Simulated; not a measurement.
# Two runs on C

System: C (Fd-3m, 6 atoms in the cell).
Method of run A: DFT, PBEsol, all-electron LAPW, scalar-relativistic, no spin polarisation.

Text and figures count atoms from 1; the logs count them from 0 in places.

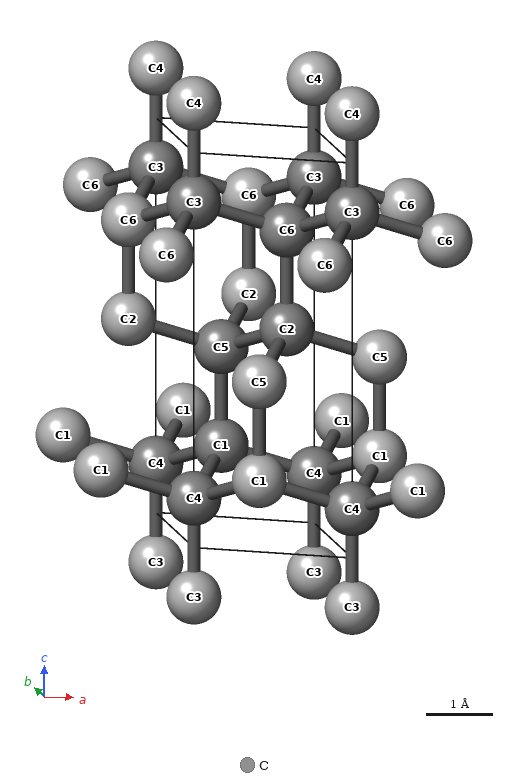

The input geometry (ball-and-stick view of the cell of the calculation, seen slightly off an axis; neighbours outside the cell are drawn fainter; atoms are numbered from 1 in the order of the input). An atom can appear more than once, as a periodic image.

### Input file, run A
```yaml
crystal:
  lattice:
    - [0.0, 1.7769057192, -1.7769057192]
    - [-1.7769057192, 0.0, 1.7769057192]
    - [3.5538114383, 3.5538114383, 3.5538114383]
  atoms:
    - { symbol: C, position: [0.333333333, 0.666666667, 0.208333333] }
    - { symbol: C, position: [0.666666667, 0.333333333, 0.541666667] }
    - { symbol: C, position: [0.0, 0.0, 0.875] }
    - { symbol: C, position: [0.0, 0.0, 0.125] }
    - { symbol: C, position: [0.333333333, 0.666666667, 0.458333333] }
    - { symbol: C, position: [0.666666667, 0.333333333, 0.791666667] }
kpoints:
  mp_grid: { grid: [12, 12, 4] }
scf:
  occupations: { method: fermi_dirac, width: 0.02 }
hamiltonian:
  xc: pbesol
  pseudopotentials: { kind: all_electron, lapw: { basis_error: 0.001 } }
output:
  forces: true
  stress: true
  eigenvalues: true
```

Command:
```bash
dft run input.yaml --threads 2 --pin off --max-ram 4096MiB --backend cpu --events-out ev --progress --plain --runs-dir out
```

Hardware: 2 threads of Arm Neoverse N1, 24 GiB of memory available, shared host.

### Output, shortened to warnings, some set-up lines, iterations and results (run A)
```
Basis set: ecut = 452.3964650830547 eV, 771 PW (Γ), exchange–correlation at level 2
Symmetry: 36 space group operations
k-points: 69 of 576
Initial density: superposition of atomic densities (chi_scale 0.1, normalization cell)
[...]
SCF iter   1: F=—  HF=-6197.708126 eV  |F-HF|=—  |Δ(HF+E_count)|=         —  Δρ=1.38e-1  dr2=4.56e0  ethr=1.26e-2  ⟨swp⟩=2.1  Hψ=12202  notcnv=0
SCF iter   2: F=—  HF=-6195.825874 eV  |F-HF|=—  |Δ(HF+E_count)|=    1.88e0  Δρ=5.36e-2  dr2=6.37e-1  ethr=1.26e-2  ⟨swp⟩=3.0  Hψ=4390  notcnv=0
SCF iter   3: F=—  HF=-6195.591587 eV  |F-HF|=—  |Δ(HF+E_count)|=   2.34e-1  Δρ=4.00e-3  dr2=1.56e-3  ethr=4.32e-6  ⟨swp⟩=3.1  Hψ=8906  notcnv=0  defer=2
SCF iter   4: F=—  HF=-6195.591752 eV  |F-HF|=—  |Δ(HF+E_count)|=   1.65e-4  Δρ=2.93e-4  dr2=1.20e-5  ethr=4.32e-6  ⟨swp⟩=2.0  Hψ=3857  notcnv=0
SCF iter   5: F=-6195.591757 eV  HF=-6195.591757 eV  |F-HF|=4.72e-8  |Δ(HF+E_count)|=   5.10e-6  Δρ=1.95e-5  dr2=4.05e-8  ethr=3.33e-8  ⟨swp⟩=3.0  Hψ=4192  notcnv=0
SCF 1 converged in 5 iterations: F = -6195.591757 eV  dr2 = 4.05e-8
SCF converged after 5 iterations
Free energy (F): -6195.591757 eV
Harris-Foulkes:  -6195.591757 eV  (|F-HF|=4.72e-8)
Internal energy: -6195.591757 eV  (E = F + TS)
E sigma→0 (E₀):  -6195.591757 eV
Fermi energy:    15.847444 eV
--- Per-component energies (eV) ---
  E_band       = -2893.453754
  E_kinetic    = 6169.601953
  E_xc         = -860.423037
  E_electrostatic = -11504.770673  (all electrons and nuclei)
  E_smearing   = -0.000000  (= −TS)
  E_closure    = 0.000000  (closes the sum)
  E_atoms      = -6137.804150  (free atoms, spherical and without spin; not in F)
  Σ components = -6195.591757   (vs F -6195.591757, Δ=0.00e0)
  Basis errors (estimates in eV, not in F): energy 6.6e-4 per atom: plane waves 6.2e-4 (3.9e-4 summed), levels above the bands 1.4e-135, relativity 4.4e-9, radial functions 4.1e-5, core shells 0.0e0; eigenvalues (radial functions only) 1.6e-6; not estimated: angular momenta, meshes, grids; target …
--- Forces (eV/Å), atoms counted from 1 ---
  atom   1  C      0.00008529     0.00008529     0.00008529
  atom   2  C      0.00008529     0.00008529     0.00008529
  atom   3  C      0.00008529     0.00008529     0.00008529
  atom   4  C     -0.00008529    -0.00008529    -0.00008529
  atom   5  C     -0.00008529    -0.00008529    -0.00008529
  atom   6  C     -0.00008529    -0.00008529    -0.00008529
  max |Σ_I F_I| component: 7.40e-17 eV/Å
--- Stress (GPa, compression-positive) ---
        0.031917      -0.001779      -0.001779
       -0.001779       0.031917      -0.001779
       -0.001779      -0.001779       0.031917
  P = ⅓ Tr σ = 0.0319 GPa (0.319 kbar)
```

The input of run B differs as follows (lines with − go, lines with + come):
```diff
-  xc: pbesol
+  xc: pbe
+accuracy: high
```

Predict how the results change.

The total energies belong to different methods, so their difference says nothing on which is more stable or more accurate. The gap on the mesh goes from 4.11 to 4.23 eV. The pressure goes from 0.03 to 6.65 GPa. The functional changes from PBEsol to PBE. The number of SCF iterations is the same.

### Output, shortened to warnings, some set-up lines, iterations and results (run B)
```
Basis set: ecut = 452.14694445497224 eV, 771 PW (Γ), exchange–correlation at level 2
Symmetry: 36 space group operations
k-points: 69 of 576
Initial density: superposition of atomic densities (chi_scale 0.1, normalization cell)
[...]
SCF iter   1: F=—  HF=-6222.279788 eV  |F-HF|=—  |Δ(HF+E_count)|=         —  Δρ=1.37e-1  dr2=4.53e0  ethr=1.25e-2  ⟨swp⟩=2.1  Hψ=12204  notcnv=0
SCF iter   2: F=—  HF=-6220.590358 eV  |F-HF|=—  |Δ(HF+E_count)|=    1.69e0  Δρ=5.50e-2  dr2=6.72e-1  ethr=1.25e-2  ⟨swp⟩=3.0  Hψ=4323  notcnv=0  defer=1
SCF iter   3: F=—  HF=-6220.390796 eV  |F-HF|=—  |Δ(HF+E_count)|=   2.00e-1  Δρ=4.28e-3  dr2=2.01e-3  ethr=5.63e-6  ⟨swp⟩=3.1  Hψ=8846  notcnv=0  defer=2
SCF iter   4: F=—  HF=-6220.392231 eV  |F-HF|=—  |Δ(HF+E_count)|=         —  Δρ=3.01e-4  dr2=1.01e-5  ethr=5.58e-6  ⟨swp⟩=3.0  Hψ=4339  notcnv=0
SCF iter   5: F=-6220.392252 eV  HF=-6220.392251 eV  |F-HF|=1.99e-7  |Δ(HF+E_count)|=   2.07e-5  Δρ=3.01e-5  dr2=8.85e-8  ethr=2.81e-8  ⟨swp⟩=3.0  Hψ=4489  notcnv=0
SCF 1 converged in 5 iterations: F = -6220.392252 eV  dr2 = 8.85e-8
SCF converged after 5 iterations
Free energy (F): -6220.392252 eV
Harris-Foulkes:  -6220.392251 eV  (|F-HF|=1.99e-7)
Internal energy: -6220.392252 eV  (E = F + TS)
E sigma→0 (E₀):  -6220.392252 eV
Fermi energy:    15.936481 eV
--- Per-component energies (eV) ---
  E_band       = -2908.201544
  E_kinetic    = 6201.618590
  E_xc         = -887.223592
  E_electrostatic = -11534.787250  (all electrons and nuclei)
  E_smearing   = -0.000000  (= −TS)
  E_closure    = 0.000000  (closes the sum)
  E_atoms      = -6165.796942  (free atoms, spherical and without spin; not in F)
  Σ components = -6220.392252   (vs F -6220.392252, Δ=0.00e0)
  Basis errors (estimates in eV, not in F): energy 6.4e-4 per atom: plane waves 6.2e-4 (3.9e-4 summed), levels above the bands 4.3e-135, relativity 1.1e-8, radial functions 1.9e-5, core shells 0.0e0; eigenvalues (radial functions only) 1.6e-6; not estimated: angular momenta, meshes, grids; target …
--- Forces (eV/Å), atoms counted from 1 ---
  atom   1  C      0.00008957     0.00008957     0.00008957
  atom   2  C      0.00008957     0.00008957     0.00008957
  atom   3  C      0.00008957     0.00008957     0.00008957
  atom   4  C     -0.00008957    -0.00008957    -0.00008957
  atom   5  C     -0.00008957    -0.00008957    -0.00008957
  atom   6  C     -0.00008957    -0.00008957    -0.00008957
  max |Σ_I F_I| component: 2.46e-17 eV/Å
--- Stress (GPa, compression-positive) ---
        6.647565      -0.001711      -0.001711
       -0.001711       6.647565      -0.001711
       -0.001711      -0.001711       6.647565
  P = ⅓ Tr σ = 6.6476 GPa (66.476 kbar)
```

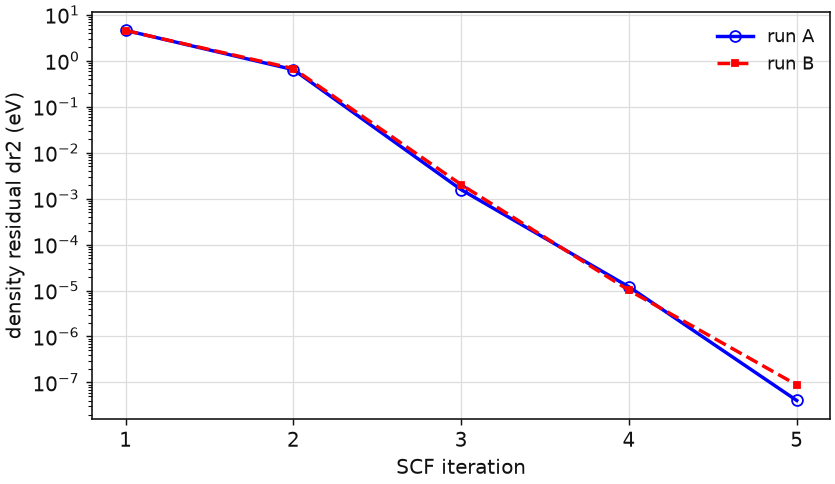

Convergence of the two runs: density residual dr2 against the SCF iteration. Run A takes 5 iterations in all, and run B takes 5.

### The two runs side by side

| quantity | run A | run B |
| --- | --- | --- |
| outcome | converged | converged |
| free energy per atom (eV) | −1032.5986 | −1036.7320 |
| gap on the mesh (eV) | 4.11 | 4.23 |
| pressure (GPa) | 0.03 | 6.65 |
| largest force (eV/Å) | 0.000 | 0.000 |
| SCF iterations | 5 | 5 |
| irreducible k-points | 69 | 69 |
| plane waves at Γ | 771 | 771 |
| wall time (shared host) | 20 s | 20 s |

For run B: The cell is under a pressure of 6.6 GPa at this level, so it is not at its volume of zero pressure.
